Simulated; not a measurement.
# ZrSe2: single-point calculation

ZrSe2 (P-3m1, 3 atoms in the cell), set up with DFT, r2SCAN, plane waves, PAW.

The structure was built on a prototype by a generator; it need not be a known phase.

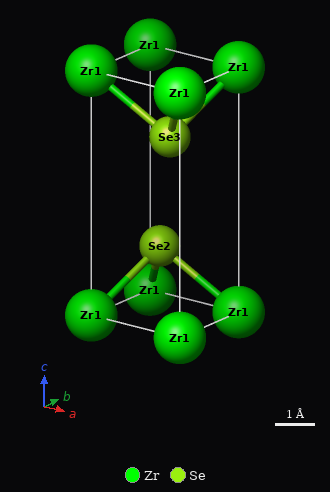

The structure (ball-and-stick view of the cell of the calculation, seen slightly off an axis; atoms are numbered from 1 in the order of the input). An atom can appear more than once, as a periodic image. Near neighbours in the periodic cell (some may lie outside the picture): Zr has 6 Se at 2.70 Å; Se has 3 Zr at 2.70 Å.

### What the run reported

```json
{"quantity": "outcome", "value": "refused by the program"}
{"quantity": "space group (tolerance 0.01 Å)", "value": "P-3m1 (164)"}
{"quantity": "hardware", "value": "4 threads of AMD EPYC (Zen 5), 32 GiB of memory available, shared host"}
```

### What went wrong

The input was spoiled on purpose: a misspelt key (`crystal.atoms`). The program refused the input: “YAML parse error: error: line 6 column 3: unknown field `Atoms`, expected one of checkpoint, saddle_side, structure_sha256, lattice, periodic, space_group, setting, atoms, reduce_to_primitive, conventional_axes, supercell, defects, symmetry, host --> <input>:6:3 | 4 | - [-1.904390204491, 3.298500591558, 0.0] 5 | - …”

### Input file
```yaml
crystal:
  lattice:
    - [3.808780408932, 2.886761101796e-11, 0.0]
    - [-1.904390204491, 3.298500591558, 0.0]
    - [0.0, 0.0, 6.3970812102]
  Atoms:
    - { symbol: Zr, position: [0.0, 0.0, 0.0] }
    - { symbol: Se, position: [0.3333333333333, 0.6666666666667, 0.2442372424] }
    - { symbol: Se, position: [0.6666666666667, 0.3333333333333, 0.7557627576] }
basis:
  ecutwfc: 500
  ecutrho_ratio: 4
kpoints:
  mp_grid: { grid: [10, 10, 6] }
hamiltonian:
  xc: r2scan
scf:
  occupations: { method: gaussian, width: 0.05 }
  max_iter: 80
output:
  forces: true
  stress: true
```

Launch command:
```bash
dft run input.yaml --threads 4 --pin off --max-ram 7168MiB --backend cpu --events-out ev --progress --plain --runs-dir out
```

### Log
```
Error: YAML parse error: error: line 6 column 3: unknown field `Atoms`, expected one of checkpoint, saddle_side, structure_sha256, lattice, periodic, space_group, setting, atoms, reduce_to_primitive, conventional_axes, supercell, defects, symmetry, host
 --> <input>:6:3
  |
4 |     - [-1.904390204491, 3.298500591558, 0.0]
5 |     - [0.0, 0.0, 6.3970812102]
6 |   Atoms:
  |   ^ unknown field `Atoms`, expected one of checkpoint, saddle_side, structure_sha256, lattice, periodic, space_group, setting, atoms, reduce_to_primitive, conventional_axes, supercell, defects, symmetry, host
7 |     - { symbol: Zr, position: [0.0, 0.0, 0.0] }
8 |     - { symbol: Se, position: [0.3333333333333, 0.6666666666667, 0.…
  |
```

Run time: the run behind this (3 atoms in its input) lasted 0.01 s of wall time on 4 threads of AMD EPYC 9R45 (Zen 5). The machine was shared, and the program was a development build.
